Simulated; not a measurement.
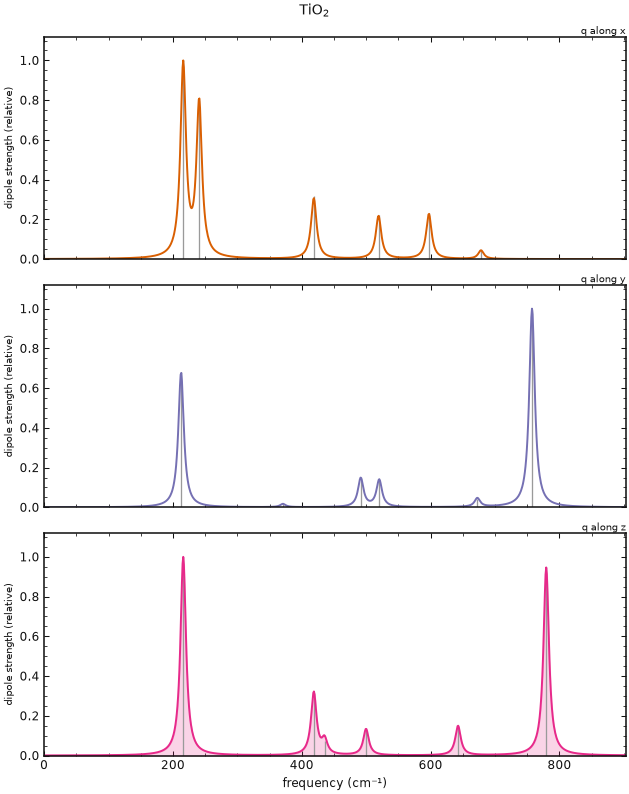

Method: optical phonons of an insulator on the approach to the zone centre along x, y and z with the field of polar modes, imaginary frequencies are negative; plane waves with PAW datasets. Level: PBE with D3(BJ), no spin polarisation.

- wave cutoff: 420 eV
- k mesh: 8×8×6
- occupations: fixed
- pressure: 0 GPa

Starting cell:
```
CELL_PARAMETERS angstrom
4.49734 -1.49413 -0.01279
4.49734 1.49413 -0.01279
-0.89709 0.00000 5.08134
ATOMIC_POSITIONS crystal
Ti 0.27337 0.27337 0.26246
Ti 0.72663 0.72663 0.73754
O 0.64294 0.64294 0.38061
O 0.13900 0.13900 0.88441
O 0.35706 0.35706 0.61939
O 0.86100 0.86100 0.11559
```

Caption: Polar optical modes, transverse and longitudinal, for each direction of approach to the zone centre for TiO₂, space group C2/m (No. 12) (cell built by us, not taken from a database). Lines are broadened by Lorentzians of 10 cm⁻¹ full width; each panel is scaled to its strongest line.

Along x the polar lines lie at 215.9, 240.7, 418.6, 519.1, 597.3, 678.2 cm⁻¹; along y the polar lines lie at 212.6, 491.5, 520.2, 672.5, 757.4 cm⁻¹; along z the polar lines lie at 215.9, 418.6, 435.3, 499.7, 642.5, 779.4 cm⁻¹ (lines above 2 % of the strongest).

Time and hardware: the PBE+D3(BJ) phonon run behind this took 11 min on one thread of Arm Neoverse V2, with a peak memory of 1.8 GiB. The command was `dft run input.yaml --threads 1 --pin off --max-ram 2560MiB --backend cpu --events-out ev --progress --plain --runs-dir out`. The host was shared, and the program was a development build.
